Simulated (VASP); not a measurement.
## CoP: 7 runs along one coordinate

System: CoP (Fm-3m, 2 atoms in the cell).
Method: Kohn-Sham DFT of a periodic cell, PBE, VASP PAW PBE potentials, recommended, spin-polarised (VASP 6.6.1).

The 7 runs differ only in the geometry, by an even scaling of the cell at fixed fractional positions. The structure was built on a prototype by a generator; it need not be a known phase.

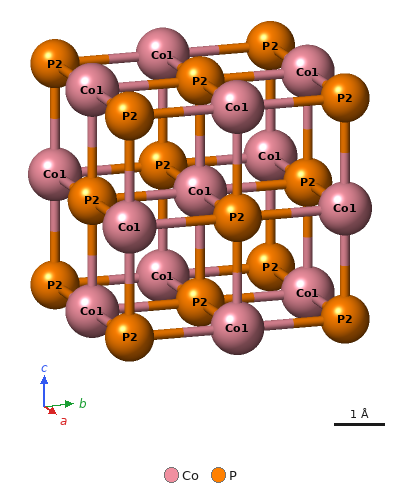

Figure 1. The structure of run 4 (ball-and-stick view of the cell 4 times as large as that of the calculation, set on its symmetry axes, seen slightly off an axis; atoms are numbered from 1 in the order of the input).

## INCAR of run 4
```
SYSTEM = CoP
  ALGO = Normal
  EDIFF = 1E-7
  ENCUT = 520
  GGA = PE
  ISIF = 2
  ISMEAR = -1
  ISPIN = 2
  LASPH = .TRUE.
  LCHARG = .FALSE.
  LMAXMIX = 4
  LORBIT = 11
  LREAL = .FALSE.
  LWAVE = .FALSE.
  MAGMOM = 2 0
  NBANDS = 18
  NELM = 150
  PREC = Accurate
  SIGMA = 0.05
```

## KPOINTS of run 4
```
k-points
0
G
  10 10 10
  0 0 0
```

## POSCAR of run 4
```
CoP
1.0
    0.0000000000      2.3107900000      2.3107900000
    2.3107900000      0.0000000000      2.3107900000
    2.3107900000      2.3107900000      0.0000000000
Co P
1 1
Direct
    0.5000000000      0.5000000000      0.5000000000
    0.0000000000      0.0000000000      0.0000000000
```

Command:
```bash
cat potpaw_PBE.64/Co/POTCAR potpaw_PBE.64/P/POTCAR > POTCAR
mpirun -np 1 vasp_std > vasp.out
```

Lattice vectors (Å) and fractional positions of run 4:
```
   0.000000    2.310790    2.310790
   2.310790    0.000000    2.310790
   2.310790    2.310790    0.000000
Co  0.500000  0.500000  0.500000
P   0.000000  0.000000  0.000000
```

Run 6 has the same physical settings and fractional positions; its lattice vectors (Å) are:
```
   0.000000    2.341199    2.341199
   2.341199    0.000000    2.341199
   2.341199    2.341199    0.000000
```

## Results, with one run withheld

| run | volume per atom (Å³) | free energy per atom, from the lowest run given (meV) | pressure (GPa) |
| --- | --- | --- | --- |
| 1 | 11.599 | 26.26 | 12.13 |
| 2 | 11.845 | 11.11 | 7.57 |
| 3 | 12.092 | 2.59 | 3.50 |
| 4 | 12.339 | 0.00 | −0.13 |
| 5 | 12.586 | 2.70 | −3.35 |
| 6 | 12.833 | ? | ? |
| 7 | 13.079 | 21.79 | −8.85 |

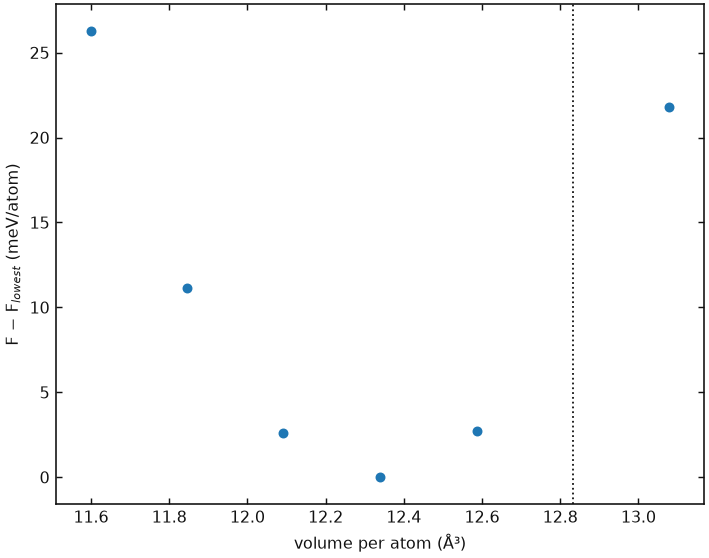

Figure 2. Free energy per atom of the runs given; the dotted line marks run 6.

Fit the runs given and predict run 6.

A cubic polynomial in V^(−2/3) (the Birch–Murnaghan form), fitted to the 6 runs given, misses them by at most 0.01 meV per atom. With x = V^(−2/3) − 0.18828 Å⁻², it reads F = 0.35585 + 790.58 x + 4.2719e+05 x² + 7.7972e+05 x³ (meV per atom). At run 6 it gives 10.16 meV per atom, and the run itself gives 10.13. The slope of the fit gives a pressure −dF/dV of −6.26 GPa there, and the run prints −6.27 GPa. The fit has its minimum at 12.331 Å³ per atom, where V d²F/dV² gives 172 GPa: the bulk modulus at this level, since symmetry fixes the shape and the positions.

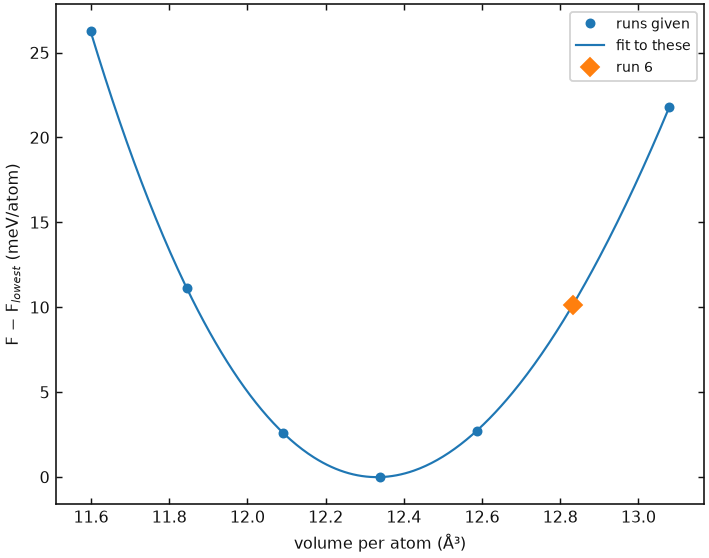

Figure 3. The fit and the withheld run.

## OSZICAR and lines of OUTCAR (run 6)
```
N       E                     dE             d eps       ncg     rms          rms(c)
DAV:   1     0.528584397142E+02    0.52858E+02   -0.60842E+03  3448   0.848E+02
DAV:   2    -0.105935681813E+02   -0.63452E+02   -0.55432E+02  3592   0.173E+02
DAV:   3    -0.139988287124E+02   -0.34053E+01   -0.32874E+01  4096   0.414E+01
DAV:   4    -0.140434880877E+02   -0.44659E-01   -0.44579E-01  4092   0.430E+00
DAV:   5    -0.140443739279E+02   -0.88584E-03   -0.88575E-03  3958   0.663E-01    0.143E+01
DAV:   6    -0.184491722134E+02   -0.44048E+01   -0.43706E+01  3708   0.830E+01    0.251E+01
DAV:   7    -0.124500217983E+02    0.59992E+01   -0.21933E+01  3902   0.595E+01    0.320E+00
DAV:   8    -0.125032157396E+02   -0.53194E-01   -0.24651E-01  3940   0.368E+00    0.198E+00
DAV:   9    -0.125222579861E+02   -0.19042E-01   -0.49669E-02  4904   0.218E+00    0.800E-01
DAV:  10    -0.125259639506E+02   -0.37060E-02   -0.95825E-03  4998   0.849E-01    0.367E-01
DAV:  11    -0.125264797324E+02   -0.51578E-03   -0.27189E-03  4992   0.430E-01    0.161E-01
DAV:  12    -0.125267706190E+02   -0.29089E-03   -0.52876E-04  4722   0.247E-01    0.616E-02
DAV:  13    -0.125268241071E+02   -0.53488E-04   -0.11166E-04  5042   0.943E-02    0.178E-02
DAV:  14    -0.125268231607E+02    0.94639E-06   -0.39151E-06  3906   0.134E-02    0.146E-02
DAV:  15    -0.125268251220E+02   -0.19613E-05   -0.60319E-06  4302   0.272E-02    0.485E-03
DAV:  16    -0.125268254336E+02   -0.31158E-06   -0.58107E-07  4648   0.619E-03    0.336E-03
DAV:  17    -0.125268254875E+02   -0.53934E-07   -0.12243E-07  1866   0.353E-03
   1 F= -.12526825E+02 E0= -.12518725E+02  d E =-.162004E-01  mag=     0.0003
[... from OUTCAR:]
  free energy    TOTEN  =       -12.52682549 eV
  energy without entropy =      -12.51062506  energy(sigma->0) =      -12.51872527
 E-fermi :   9.4862     XC(G=0): -12.1208     alpha+bet :-16.0976
  free  energy   TOTEN  =       -12.5268254875 eV
  energy  without entropy=      -12.5106250602  energy(sigma->0) =      -12.51872527
```

Wall time of the runs with 2 atoms in the input: PBE equation of state (6 runs), 23 to 42 s each; PBE single point, 25 s. They ran on one MPI rank of AMD EPYC 9R45 (Zen 5). This isn't a like-for-like benchmark. The hosts were shared with other jobs, which can slow a run.
